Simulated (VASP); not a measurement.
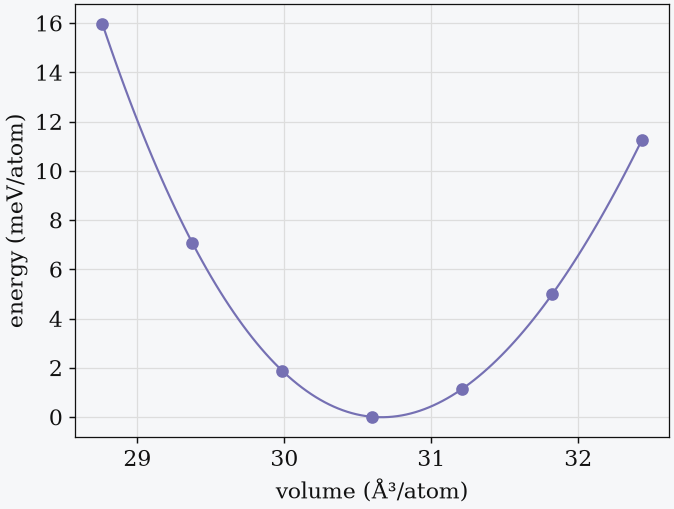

The figure shows the energy against volume.

Computed with VASP 6.6.1: plane-wave DFT, no spin polarisation; energies at scaled volumes of the given cell, shape and fractions fixed, counted from the fit's minimum, third-order Birch-Murnaghan fit. Level: PBE.

Q: For which of these solids was it computed?
A. BeTe, Cmmm (No. 65)
B. SiO, F-43m (No. 216)
C. TiAs, F-43m (No. 216)

A: A, BeTe: energy from 0.02 meV/atom to 15.95 meV/atom, V0 30.66 Å³/atom, B0 38.9 GPa. The others give: SiO, energy from 0.01 meV/atom to 11.80 meV/atom, V0 14.44 Å³/atom, B0 62.5 GPa; TiAs, energy from 0.05 meV/atom to 24.29 meV/atom, V0 24 Å³/atom, B0 73.6 GPa.

For BeTe, limits of the calculation: the atomic fractions, and in a volume scan the shape, are frozen while scaling, which makes layered, chain and framework solids too stiff.

Timing: 24 timed runs behind this (inputs of 2 atoms) took 11 s to 6 min of wall time each (median 44 s), on one MPI rank of various AMD EPYC and Intel Xeon processors. The hosts were shared with other jobs.
